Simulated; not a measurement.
## Electronic structure of ThH$_{2}$ in real space

The calculation's input:

```
crystal:
  lattice:
    - [-2.0328037308, 2.0328037308, 2.457883401]
    - [2.0328037308, -2.0328037308, 2.457883401]
    - [2.0328037308, 2.0328037308, -2.457883401]
  atoms:
    - { symbol: Th, position: [0.0, 0.0, 0.0] }
    - { symbol: H, position: [0.75, 0.2303227437, 0.4803227437] }
    - { symbol: H, position: [0.25, 0.7696772563, 0.5196772563] }
basis:
  ecutwfc: 420
kpoints:
  mp_grid: { grid: [14, 14, 14] }
hamiltonian:
  xc: pbe
scf:
  occupations: { method: gaussian, width: 0.15 }
output:
  forces: true
  stress: true
  eigenvalues: true
  write_density: true
  write_potential: true
  elf: true
  volumetric_format: npy
```

Run with:

```sh
dft run input.yaml --threads 4 --pin off --max-ram 10240MiB --backend cpu --events-out ev --progress --plain --runs-dir out
```

Below, planes, directions and counts refer to the conventional cell (a = 6.38 Å, b = 4.07 Å, c = 4.07 Å, α = 90.00°, β = 129.59°, γ = 90.00°).

Space group C2/m; a generated structure, not necessarily the stable one; built by placing these elements on a known structure type; changed on purpose from its base cell (mode 7 frozen in at -0.080 Å, equal normal strain along x and y +0.0000); not relaxed (largest force 0.3 eV/Å).

All numbers below come from an electronic-structure code, DFT PBE, scalar-relativistic, plane waves, PAW.

In a PAW calculation such maps are meaningful between the atoms, not at the nuclei.

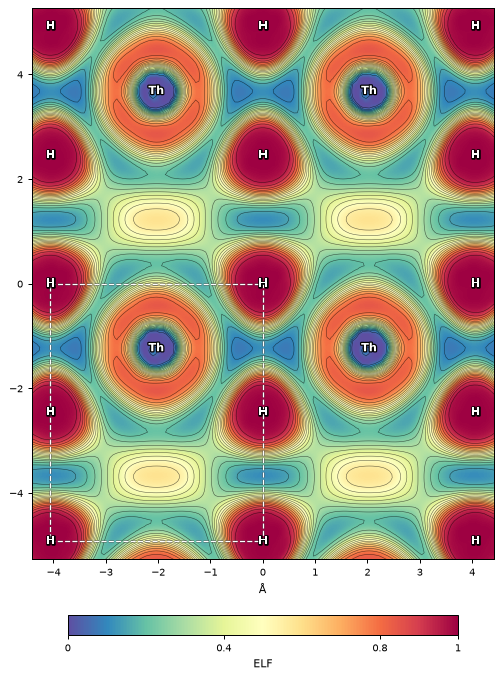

Figure 1. Electron localisation function on the (101̄) plane of the conventional cell.

Interpret the plot.

Answer.
- Atoms in the plane: Th and H.
- Th–H (2.38 Å): the ELF climbs to about 1 towards the hydrogen.
- The features right at Th lie inside the PAW spheres, where the map follows smoothed inner orbitals and isn't to be read closely.

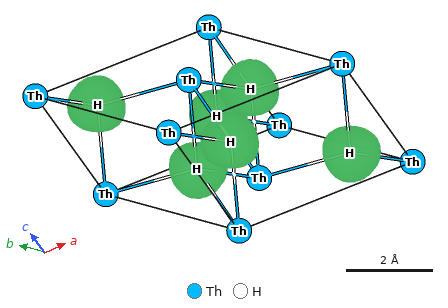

Figure 2. Isosurface of the electron localisation function at 0.8 (green), seen at an oblique angle. Only the valence region is drawn (cores and ρ < 0.01 e/Å³ removed). Sticks mark near contacts.

Describe the localisation domains.

Answer. The ELF exceeds this value in four regions around hydrogen nuclei, counted in one cell of 6 atoms. Any copies at cell faces, edges or corners count once. Profiles from the grid: Th–H (2.31 Å): the ELF climbs to about 1 towards the hydrogen.

Does the calculation give a band gap?

Answer. It has no gap at the Fermi level in this calculation.

The PBE single point behind this (3 atoms in its input) took 4.3 s (wall time) on 4 threads of Intel Xeon Platinum 8488C (Sapphire Rapids), with a peak memory of 0.68 GiB. The host was shared, and the program was a development build.
